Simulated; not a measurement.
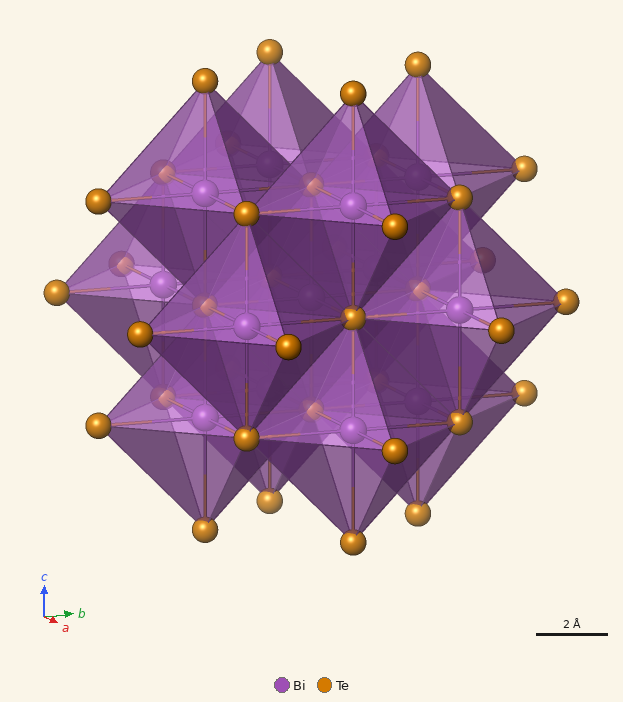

*The input geometry (polyhedral view of the cell 4 times as large as that of the calculation, set on its symmetry axes, seen slightly off an axis; polyhedra are completed across the faces of the cell). An atom can appear more than once, as a periodic image.*

## Geometry relaxation, with input and output: BiTe

The run: geometry relaxation of BiTe (2 atoms in the cell). Method and program: DFT PBE, scalar-relativistic, plane waves, PAW, no spin polarisation.

The structure was built on a prototype by a generator; it need not be a known phase.

### Output
```
Engine: dft, aarch64-unknown-linux-gnu
Pseudopotentials: kind: paw
Pseudopotential: Bi, paw, valence charge 15, recommended cutoff 420 eV (normal), Bi.paw
Pseudopotential: Te, paw, valence charge 16, recommended cutoff 420 eV (normal), Te.paw
Functional definition: PBE
  parameter kappa = 0.804
  parameter beta = 0.06672455060314922
  exchange = pbe_x(kappa = kappa, mu = beta*pi^2/3)
  correlation = pbe_c(beta = beta)
Crystal: 2 atoms, lattice volume = 67.710 Å³
Basis set: ecut = 420 eV, 1363 PW (Γ), exchange–correlation on 64×64×64 points (8 copies of the dense FFT grid, shifted against one another)
Bands: 20, of which v1, the nominal top of the filled ones, is band 16 counted from 1 (15 counted from 0)
Symmetry: 48 space group operations
Space group: Fm-3m (ITA 225), of the structure as read, at distance tolerance 4.1e-5 Å
k-points: 72 of 1728
Non-local potential: Bi, projectors of the file, l = 0: 2, l = 1: 2, l = 2: 2, l = 3: 2
Non-local potential: Te, projectors of the file, l = 0: 2, l = 1: 2, l = 2: 2, l = 3: 2
PAW form: soft (Blöchl's): semilocal exchange-correlation on the pseudo side does not see the compensation charge
PAW one-centre angular grid: Bi, 590 points (default); XC on 64 Gauss nodes
PAW one-centre angular grid: Te, 590 points (default); XC on 64 Gauss nodes
Initial density: superposition of atomic densities (neutral atoms: chi_scale 0, normalization atom), corrected by the library's trained network
Initial wavefunctions: pseudopotential atomic-orbital guess
Functional: x = pbe(κ = 0.804, μ = 0.2195149727645171), c = pbe(β = 0.06672455060314922)
SCF iter   1: F=—  HF=-19376.655654 eV  |F-HF|=—  |Δ(HF+E_count)|=         —  Δρ=9.99e-4  dr2=1.33e-3  ethr=1.77e-3  ⟨swp⟩=6.2  Hψ=7364  notcnv=0
preconditioner: auto → LDOS  [metal: Δε(μ)=0.025 eV  Ē_g=9.469 eV  σ=0.100 eV  W_gap=0.14  n_scr=14 (ndim 8)  ℏωp=15.0 eV  f_vac=0.012  D(μ)=1.23/eV (n_scr^D=8)  β→1.0]
SCF iter   2: F=—  HF=-19376.653987 eV  |F-HF|=—  |Δ(HF+E_count)|=   1.67e-3  Δρ=6.16e-4  dr2=1.77e-4  ethr=4.28e-6  ⟨swp⟩=2.1  Hψ=3151  notcnv=0
SCF iter   3: F=—  HF=-19376.653909 eV  |F-HF|=—  |Δ(HF+E_count)|=   7.86e-5  Δρ=2.07e-4  dr2=2.70e-5  ethr=5.70e-7  ⟨swp⟩=2.0  Hψ=2530  notcnv=0
SCF iter   4: F=—  HF=-19376.653888 eV  |F-HF|=—  |Δ(HF+E_count)|=   2.07e-5  Δρ=7.42e-5  dr2=3.72e-6  ethr=8.72e-8  ⟨swp⟩=2.0  Hψ=2030  notcnv=0
SCF iter   5: F=—  HF=-19376.653886 eV  |F-HF|=—  |Δ(HF+E_count)|=   1.84e-6  Δρ=1.99e-5  dr2=2.93e-7  ethr=1.20e-8  ⟨swp⟩=2.0  Hψ=2529  notcnv=0
SCF iter   6: F=-19376.653886 eV  HF=-19376.653886 eV  |F-HF|=4.85e-9  |Δ(HF+E_count)|=   1.34e-7  Δρ=2.99e-6  dr2=6.01e-9  ethr=3.23e-10  ⟨swp⟩=12.8  Hψ=12083  notcnv=0
SCF 1 converged in 6 iterations: F = -19376.653886 eV  dr2 = 6.01e-9
  greatest PAW one-centre occupation: 0.998 electrons in one spin orbital (limit 2), on the Te atom at site 1 (counted from 0), in its partial waves of l = 2
relax step   1: F+E_penalty+E_count = -19376.65388609 eV  Δ(F+E_penalty+E_count) = +0.000e0 eV  max|allowed force component| = 6.801e-29 eV/Å  Δτ_max = 0.0000 Å  P = +0.716 GPa  Ω = 67.710 Å³  (6 SCF iters, dr2 threshold 1.00e-7 eV, accepted)
Crystal: 2 atoms, lattice volume = 69.171 Å³
Initial density: handed on by an earlier stage of this run
Initial wavefunctions: those handed on with the density
iter 1 solved again at ethr=1.10e-6 eV; its pass at ethr=3.10e-3 eV (dr2=3.40e-4 eV) is discarded
SCF iter   1: F=—  HF=-19376.655485 eV  |F-HF|=—  |Δ(HF+E_count)|=         —  Δρ=4.25e-4  dr2=2.88e-4  ethr=1.10e-6  ⟨swp⟩=2.8  Hψ=9640  notcnv=0
preconditioner: auto → LDOS  [metal: Δε(μ)=0.056 eV  Ē_g=9.381 eV  σ=0.100 eV  W_gap=0.31  n_scr=14 (ndim 8)  ℏωp=14.8 eV  f_vac=0.013  D(μ)=1.33/eV (n_scr^D=8)  β→1.0]
SCF iter   2: F=—  HF=-19376.655421 eV  |F-HF|=—  |Δ(HF+E_count)|=   6.43e-5  Δρ=1.26e-4  dr2=1.32e-5  ethr=9.30e-7  ⟨swp⟩=2.1  Hψ=1788  notcnv=0
SCF iter   3: F=—  HF=-19376.655430 eV  |F-HF|=—  |Δ(HF+E_count)|=   9.19e-6  Δρ=4.64e-5  dr2=2.41e-6  ethr=4.26e-8  ⟨swp⟩=2.0  Hψ=2201  notcnv=0
SCF iter   4: F=-19376.655429 eV  HF=-19376.655430 eV  |F-HF|=1.20e-7  |Δ(HF+E_count)|=   4.63e-7  Δρ=1.81e-5  dr2=1.66e-7  ethr=6.45e-10  ⟨swp⟩=10.0  Hψ=12807  notcnv=0
SCF 2 converged in 4 iterations: F = -19376.655429 eV  dr2 = 1.66e-7
relax step   2: F+E_penalty+E_count = -19376.65542938 eV  Δ(F+E_penalty+E_count) = -1.543e-3 eV  max|allowed force component| = 3.027e-29 eV/Å  Δτ_max = 0.0000 Å  P = -0.301 GPa  Ω = 69.171 Å³  energy of the carried Pulay correction = -2.552e-4 eV  (4 SCF iters, dr2 threshold 2.00e-7 eV, accepted)
Crystal: 2 atoms, lattice volume = 68.732 Å³
iter 1 solved again at ethr=1.71e-7 eV; its pass at ethr=3.10e-3 eV (dr2=5.29e-5 eV) is discarded
SCF iter   1: F=—  HF=-19376.655938 eV  |F-HF|=—  |Δ(HF+E_count)|=         —  Δρ=1.23e-4  dr2=2.59e-5  ethr=1.71e-7  ⟨swp⟩=3.0  Hψ=9013  notcnv=0
preconditioner: auto → LDOS  [metal: Δε(μ)=0.054 eV  Ē_g=9.406 eV  σ=0.100 eV  W_gap=0.29  n_scr=14 (ndim 8)  ℏωp=14.9 eV  f_vac=0.012  D(μ)=1.30/eV (n_scr^D=8)  β→1.0]
SCF iter   2: F=—  HF=-19376.655931 eV  |F-HF|=—  |Δ(HF+E_count)|=   7.22e-6  Δρ=4.56e-5  dr2=1.45e-6  ethr=8.35e-8  ⟨swp⟩=2.8  Hψ=2266  notcnv=0
SCF iter   3: F=—  HF=-19376.655931 eV  |F-HF|=—  |Δ(HF+E_count)|=   2.00e-7  Δρ=2.17e-5  dr2=4.49e-7  ethr=6.45e-10  ⟨swp⟩=13.0  Hψ=14468  notcnv=0
SCF iter   4: F=-19376.655931 eV  HF=-19376.655931 eV  |F-HF|=8.19e-10  |Δ(HF+E_count)|=   1.65e-7  Δρ=4.72e-6  dr2=1.08e-8  ethr=6.45e-10  ⟨swp⟩=11.0  Hψ=11175  notcnv=0
SCF 3 converged in 4 iterations: F = -19376.655931 eV  dr2 = 1.08e-8
  Residual-converged pass: ⟨swp⟩=1.1  Hψ=1732  notcnv=0  max |occ|·‖R‖ = 7.1e-9 eV (tolerance 1.0e-8 eV)  dr2=1.08e-8  dr2_onsite=1.99e-9  max |Δocc| = 2.6e-10
relax step   3: F+E_penalty+E_count = -19376.65593073 eV  Δ(F+E_penalty+E_count) = -5.013e-4 eV  max|allowed force component| = 4.270e-29 eV/Å  Δτ_max = 0.0000 Å  P = -0.008 GPa  Ω = 68.732 Å³  energy of the carried Pulay correction = -1.791e-4 eV  (4 SCF iters, dr2 threshold 2.00e-7 eV, accepted)
Initial wavefunctions: pseudopotential atomic-orbital guess (no wavefunctions were taken with the density)
iter 1 solved again at ethr=2.06e-7 eV; its pass at ethr=3.10e-3 eV (dr2=6.37e-5 eV) is discarded
SCF iter   1: F=—  HF=-19376.655576 eV  |F-HF|=—  |Δ(HF+E_count)|=         —  Δρ=2.20e-4  dr2=7.69e-7  ethr=2.06e-7  ⟨swp⟩=3.7  Hψ=11748  notcnv=0
preconditioner: auto → LDOS  [metal: Δε(μ)=0.054 eV  Ē_g=9.407 eV  σ=0.100 eV  W_gap=0.29  n_scr=14 (ndim 8)  ℏωp=14.9 eV  f_vac=0.012  D(μ)=1.30/eV (n_scr^D=8)  β→1.0]
SCF iter   2: F=—  HF=-19376.656109 eV  |F-HF|=—  |Δ(HF+E_count)|=   5.33e-4  Δρ=8.07e-6  dr2=2.95e-8  ethr=2.48e-9  ⟨swp⟩=2.2  Hψ=2568  notcnv=0
SCF iter   3: F=—  HF=-19376.656109 eV  |F-HF|=—  |Δ(HF+E_count)|=   1.09e-8  Δρ=3.48e-6  dr2=7.40e-9  ethr=9.51e-11  ⟨swp⟩=2.0  Hψ=2568  notcnv=0
SCF iter   4: F=—  HF=-19376.656109 eV  |F-HF|=—  |Δ(HF+E_count)|=   1.26e-9  Δρ=5.63e-7  dr2=3.02e-10  ethr=2.39e-11  ⟨swp⟩=2.6  Hψ=2465  notcnv=0
SCF iter   5: F=-19376.656109 eV  HF=-19376.656109 eV  |F-HF|=2.55e-11  |Δ(HF+E_count)|=  7.28e-11  Δρ=1.33e-7  dr2=1.94e-11  ethr=1.00e-12  ⟨swp⟩=6.1  Hψ=8810  notcnv=0
SCF 4 converged in 5 iterations: F = -19376.656109 eV  dr2 = 1.94e-11
relax step   4: F+E_penalty+E_count = -19376.65610902 eV  Δ(F+E_penalty+E_count) = -1.783e-4 eV  max|allowed force component| = 3.428e-29 eV/Å  Δτ_max = 0.0000 Å  P = -0.009 GPa  Ω = 68.732 Å³  stress off target by 9.40e-3 GPa  SCF on the basis re-selected at this cell (its energy is not comparable with the rows above)  (5 SCF iters)
```

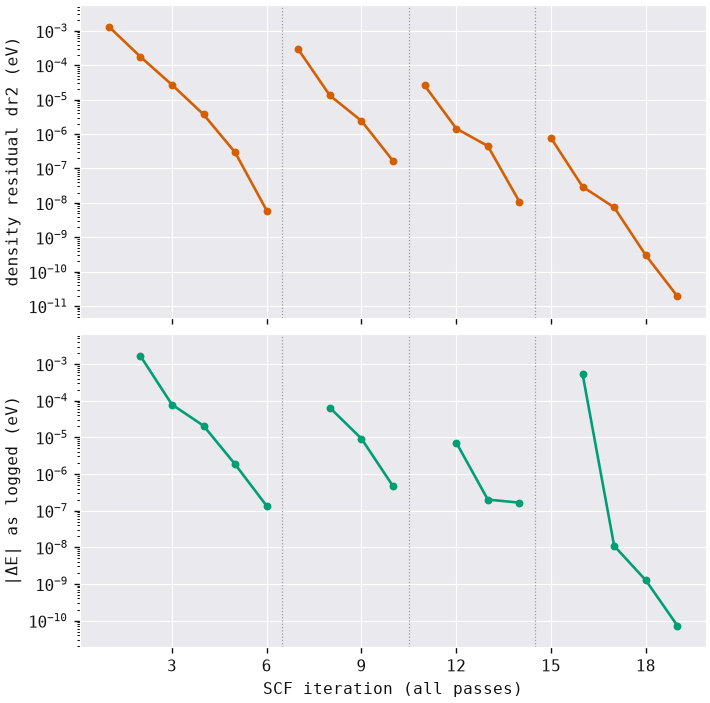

*Convergence of the self-consistent field: density residual dr2 and size of the energy change against the SCF iteration. The dotted lines part the SCF passes of the relaxation: geometry steps, rejected trials and re-solves on a re-selected basis.*

The passes take 6, 4, 4 and 5 iterations.

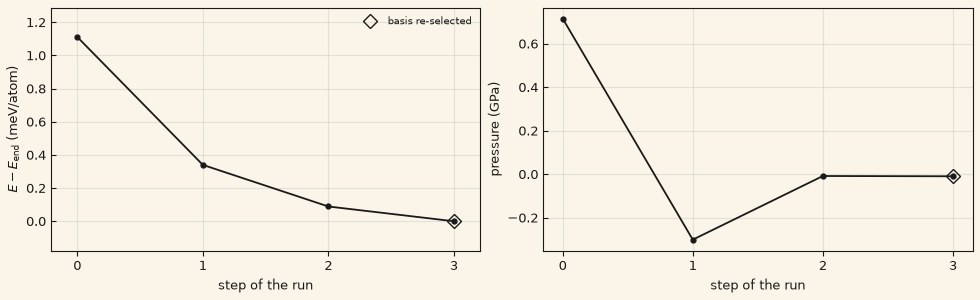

*Progress of the relaxation, step by step (the first geometry is step 0 here and step 1 in the log).*

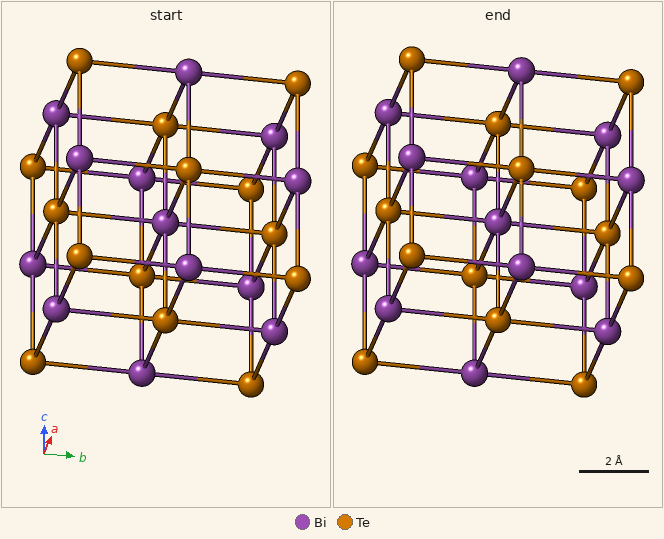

*Before (left) and after (right) the relaxation, at one scale (ball-and-stick view of the cell 4 times as large as that of the calculation, set on its symmetry axes, seen at an oblique angle).*

The atoms keep their places relative to the cell (all moves are under 0.005 Å). The volume changes by +1.5 %, with a = b = c 6.470 → 6.502 Å (+0.5 %). Among the contacts that change: Bi1–Te2 3.235 → 3.251 Å. The space group stays Fm-3m (No. 225). The energy falls by 1.0 meV per atom in 2 geometry steps. All forces vanish by symmetry, so only the cell relaxes. Pressure: 0.72 GPa at the start and −0.01 GPa at the end. A last SCF at the same geometry on a re-selected plane-wave basis shifts the energy by −0.1 meV per atom. (Atoms are counted from 1 in the order of the input.)

```
basis re-selected at this cell: Δ(F+E_penalty+E_count) = -1.783e-4 eV, ΔP = -0.001 GPa vs the last step (what re-selecting the basis moved, of the pressure what is left beyond the Pulay correction that the steps carried, after the strain that the cell walked since its last selection, with what the two solves' SCF thresholds leave and, on support functions, any second-order correction that the steps lacked; it is no measure of the basis error at this ecutwfc). This SCF's stress stands 9.40e-3 GPa from its target on what of the cell is left free (relax.cell.stress_tol is 5.00e-2 GPa) and its largest allowed force component is 3.43e-29 eV/Å (relax.f_tol is 5.00e-3 eV/Å): within both
SCF converged after 5 iterations
Free energy (F): -19376.656109 eV
Harris-Foulkes:  -19376.656109 eV  (|F-HF|=2.55e-11)
Internal energy: -19376.649599 eV  (E = F + TS)
E sigma→0 (E₀):  -19376.652854 eV
Entropy (-TS):   -0.006510 eV (-3.255 meV/atom)
Fermi energy:    9.588738 eV
--- Per-component energies (eV) ---
  E_band       = -370.239000
  E_kinetic    = 481.329160
  E_local      = -2784.960312  (includes V_loc(G=0)·N_el)
  E_nonlocal   = 249.878082
  E_hartree    = 1298.478522
  E_xc         = -275.315142
  E_vxc        = -247.922500  (∫ρ·V_xc dr)
  E_paw        = -15325.026674  (= ΣΔE_a)
  E_vpaw       = -665.520070  (= ΣTr[D̂ρ^β])
  E_aug_tail   = -0.000567  (compensation charges beyond the density's cutoff)
  E_ewald      = -3021.032668
  E_smearing   = -0.006510  (= −TS)
  E_closure    = 0.000000  (closes the sum)
  Σ components = -19376.656109   (vs F -19376.656109, Δ=0.00e0)
--- Forces (eV/Å), atoms counted from 1 ---
  atom   1  Bi     0.00000000     0.00000000    -0.00000000
  atom   2  Te    -0.00000000     0.00000000     0.00000000
  max |Σ_I F_I| component: 6.61e-29 eV/Å
--- Stress (GPa, compression-positive) ---
       -0.009396      -0.000000      -0.000000
       -0.000000      -0.009396       0.000000
        0.000000       0.000000      -0.009396
  P = ⅓ Tr σ = -0.0094 GPa (-0.094 kbar)
--- Band table (eV; the first three rows and the last of 72) ---
  k-point 0: bands = ["-27.6550", "-27.6550", "-27.6542", "-27.6542", "-27.6542", "-13.5539", "-13.5539", "-13.5516", "-13.5516", "-13.5516", "-3.8223", "1.4204", "7.0874", "7.0874", "7.0874", "11.7185", "11.7185", "11.7185", "14.3083", "14.3083"]
  k-point 1: bands = ["-27.6550", "-27.6550", "-27.6542", "-27.6542", "-27.6542", "-13.5542", "-13.5542", "-13.5515", "-13.5513", "-13.5513", "-3.7615", "1.2701", "7.1073", "7.1073", "7.1486", "11.4120", "11.4710", "11.4710", "14.2066", "14.4330"]
  k-point 2: bands = ["-27.6549", "-27.6549", "-27.6541", "-27.6541", "-27.6541", "-13.5550", "-13.5550", "-13.5512", "-13.5502", "-13.5502", "-3.5800", "0.8590", "7.1698", "7.1698", "7.3016", "10.7591", "10.9006", "10.9006", "14.1781", "14.7954"]
  k-point 71: bands = ["-27.6551", "-27.6547", "-27.6539", "-27.6539", "-27.6534", "-13.5631", "-13.5541", "-13.5486", "-13.5486", "-13.5421", "-1.5852", "-1.2282", "4.7131", "4.7131", "8.0283", "9.3469", "13.4798", "13.4798", "14.7426", "14.7426"]
--- Relaxed structure (3 steps of the walk, 3 accepted, 1 SCFs on fresh bases) ---
  F+E_penalty+E_count = -19376.65610902 eV   max|allowed force component| = 3.428e-29 eV/Å   (the final SCF, on the basis selected at the relaxed cell)
  cell:  # Å, volume = 68.7320 Å³
    - [1.145995340796254e-34, 3.2511941625135354, 3.2511941625135354]
    - [3.2511941625135354, -1.2784766742764656e-35, 3.2511941625135354]
    - [3.2511941625135354, 3.2511941625135354, -2.293844148013526e-34]
  atoms:
    - { symbol: Bi, position: [0.5, 0.5, 0.5] }
    - { symbol: Te, position: [-1.8604424254410693e-36, 3.410811113448692e-36, 6.511548489276683e-36] }
```

### Trajectory as extended XYZ (Å, eV, eV/Å), 4 frames, from step=1 to step=4
```
2
Lattice="0.0000 3.2350 3.2350 3.2350 0.0000 3.2350 3.2350 3.2350 0.0000" Properties=species:S:1:pos:R:3:forces:R:3 step=1 energy=-19376.65389 pressure_GPa=0.72
Bi    3.2350    3.2350    3.2350    0.0000   0.0000   0.0000
Te    0.0000    0.0000    0.0000    0.0000   0.0000   0.0000
2
Lattice="0.0000 3.2581 3.2581 3.2581 0.0000 3.2581 3.2581 3.2581 0.0000" Properties=species:S:1:pos:R:3:forces:R:3 step=2 energy=-19376.65543 pressure_GPa=-0.30
Bi    3.2581    3.2581    3.2581    0.0000   0.0000   0.0000
Te    0.0000    0.0000    0.0000    0.0000   0.0000   0.0000
2
Lattice="0.0000 3.2512 3.2512 3.2512 0.0000 3.2512 3.2512 3.2512 0.0000" Properties=species:S:1:pos:R:3:forces:R:3 step=3 energy=-19376.65593 pressure_GPa=-0.01
Bi    3.2512    3.2512    3.2512    0.0000   0.0000   0.0000
Te    0.0000    0.0000    0.0000    0.0000   0.0000   0.0000
2
Lattice="0.0000 3.2512 3.2512 3.2512 0.0000 3.2512 3.2512 3.2512 0.0000" Properties=species:S:1:pos:R:3:forces:R:3 step=4 energy=-19376.65611 pressure_GPa=-0.01
Bi    3.2512    3.2512    3.2512    0.0000   0.0000   0.0000
Te    0.0000    0.0000    0.0000    0.0000   0.0000   0.0000
```

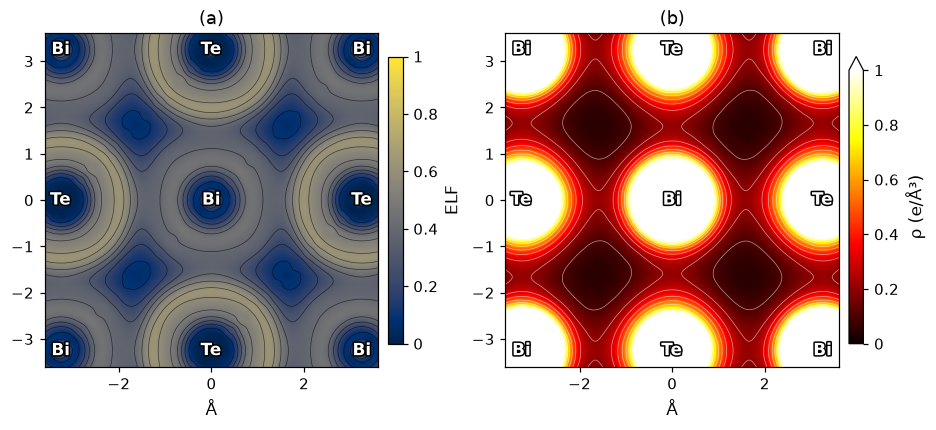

*(a) ELF; (b) valence pseudo-density on the (010) plane of the conventional cell.*

Atoms in the plane: Bi and Te. Bi–Te (3.25 Å): ρ is about 0.21 e/Å³ halfway; the ELF peaks at about 0.65 in the valence shell of Te, 1.3 Å from its nucleus, and drops to about 0.35 between the two atoms. Away from the nuclei the density in this plane falls to 0.05 e/Å³ at its lowest. The strong features right at Bi lie inside the PAW spheres (semicore, d or f shells) and say nothing about bonding. In a PAW calculation such maps are meaningful between the atoms, not at the nuclei.

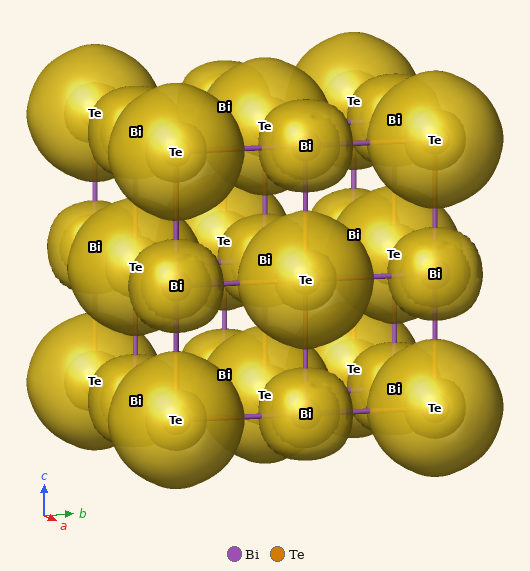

*Isosurface of the electron localisation function at 0.4 (yellow), seen slightly off an axis. Only the valence region is drawn (cores and ρ < 0.01 e/Å³ removed). Sticks mark near contacts. The outline is the cell set on symmetry axes.*

Profiles from the grid: Bi–Te (3.25 Å): the ELF peaks at about 0.65 in the valence shell of Te, 1.3 Å from its nucleus, and drops to about 0.35 between the two atoms.

The run was set up as follows.

### Input
```yaml
crystal:
  lattice:
    - [0.0, 3.2349999084, 3.2349999084]
    - [3.2349999084, 0.0, 3.2349999084]
    - [3.2349999084, 3.2349999084, 0.0]
  atoms:
    - { symbol: Bi, position: [0.5, 0.5, 0.5] }
    - { symbol: Te, position: [0.0, 0.0, 0.0] }
basis:
  ecutwfc: 420
kpoints:
  mp_grid: { grid: [12, 12, 12] }
hamiltonian:
  xc: pbe
scf:
  occupations: { method: gaussian, width: 0.1 }
output:
  forces: true
  stress: true
  eigenvalues: true
  write_density: true
  write_potential: true
  elf: true
  volumetric_format: npy
relax:
  adjacent_minimum: "off"
  f_tol: 0.005
  max_steps: 80
  cell: { stress_tol: 0.05 }
```

Run as:
```bash
dft run input.yaml --threads 4 --pin off --max-ram 9216MiB --backend cpu --events-out ev --progress --plain --runs-dir out
```

### Results in brief

| quantity | value |
| --- | --- |
| outcome | converged |
| space group (tolerance 0.01 Å) | Fm-3m (225) |
| electrons treated | 31 |
| free energy | −19376.6561 eV |
| Fermi energy | 9.589 eV |
| gap on the k-point mesh | none (metallic) |
| pressure | −0.01 GPa |
| final volume | 68.73 Å³ |
| largest force (length of the vector) at the end | under 0.001 eV/Å |
| final cell | a = 4.598 Å, b = 4.598 Å, c = 4.598 Å, α = 60.00°, β = 60.00°, γ = 60.00° |
| hardware | 4 threads of Arm Neoverse V2, 24 GiB of memory available, shared host |
| wall time | 6.9 s (CPU time 25 s) |
| peak memory | 0.44 GiB |

### Remarks

Spin–orbit coupling is left out, which matters for Bi.
